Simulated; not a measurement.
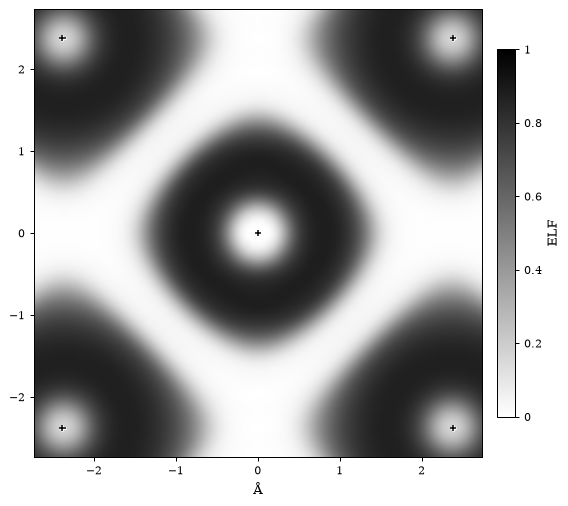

The electron localisation function on a plane through atoms (crosses mark nuclei in the plane).

These are results of an electronic-structure code, DFT, HSE06, plane waves, PAW, not measurements.

Candidates:
A. KBr, a = 5.58 Å, b = 5.67 Å, c = 3.98 Å, α = 90.00°, β = 90.00°, γ = 90.00°. Space group Cmmm; started from the CsCl prototype, which need not be the ambient phase; changed on purpose from its base cell (shear xy strain +1.6%).
B. RbCl, a = 4.77 Å, b = 4.77 Å, c = 6.61 Å, α = 90.00°, β = 90.00°, γ = 90.00°. Space group I4/mmm; started from the rocksalt prototype, which need not be the ambient phase; changed on purpose from its base cell (biaxial xy strain +2.0%).

### Which candidate gave the map?

Candidate B: RbCl on the (001) plane of the conventional cell, which holds Rb and Cl. Rb–Cl (3.37 Å): the ELF is about 0.05 at the midpoint: a closed-shell, largely ionic contact.

Cost: of two timed runs behind this (HSE06 single point; inputs of 2 atoms), the shorter took 55 s of wall time and the longer 78 s, on 4 threads (processor not recorded). The program was a development build.
